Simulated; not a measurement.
Input file:

```
crystal:
  lattice:
    - [0.0, 2.8598503718, 2.8598503718]
    - [2.8598503718, 0.0, 2.8598503718]
    - [5.7197007436, 5.7197007436, 0.0]
  atoms:
    - { symbol: Ti, position: [1.0, 0.0, 0.0], spin: 1.0 }
    - { symbol: Si, position: [0.25, 0.25, 0.125] }
    - { symbol: Ti, position: [1.0, 0.0, 0.5], spin: -1.0 }
    - { symbol: Si, position: [0.25, 0.25, 0.625] }
basis:
  ecutwfc: 420
kpoints:
  mp_grid: { grid: [12, 12, 6] }
hamiltonian:
  xc: pbesol
scf:
  occupations: { method: gaussian, width: 0.1 }
  lower_state_search: "off"
output:
  forces: true
  stress: true
  eigenvalues: true
  populations: true
  write_density: true
  write_potential: true
  elf: true
  volumetric_format: npy
magnetization:
  spin_polarized: true
```

Launched as:

```sh
dft run input.yaml --threads 1 --pin off --max-ram 2560MiB --backend cpu --events-out ev --progress --plain --runs-dir out
```

Space group F-43m (the run itself found R3m); started from the zinc blende prototype, which need not be the ambient phase; the program warned that a starting moment wasn't kept; spin-polarised, but the moments vanished.

These are results of an electronic-structure code, DFT PBEsol, scalar-relativistic, plane waves, PAW, not measurements.

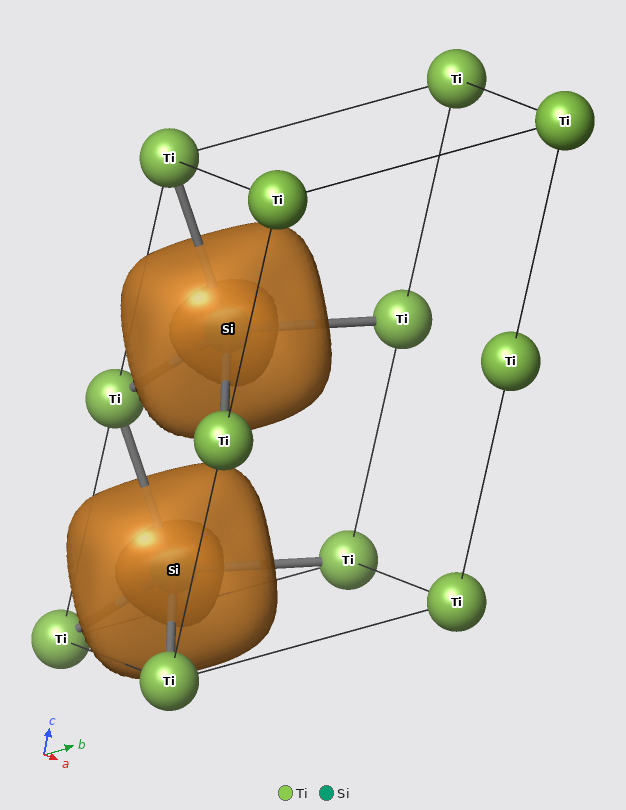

TiSi. Isosurface of the electron localisation function at 0.65 (orange), seen slightly off an axis. Only the valence region is drawn (cores and ρ < 0.01 e/Å³ removed). Sticks mark near contacts.

Core electrons are frozen (PAW), and the valence fields are smoothed inside the atomic spheres.

Question: Describe the localisation domains.

Answer: The ELF exceeds this value in two regions wrapped around Si (the valence shell of each), counted in one cell of 4 atoms. Regions shared between cells count once. Along the contacts the grid gives the following. Ti–Si (2.48 Å): the ELF peaks at about 0.85 in the valence shell of Si, 0.9 Å from its nucleus, and is about 0.60 at the midpoint.

Cost: a run of the PBEsol single point behind this (4 atoms in its input) took 42 s (wall time) on one thread of Arm Neoverse V2, with a peak memory of 0.5 GiB. The host was shared with other jobs. The program was a development build.
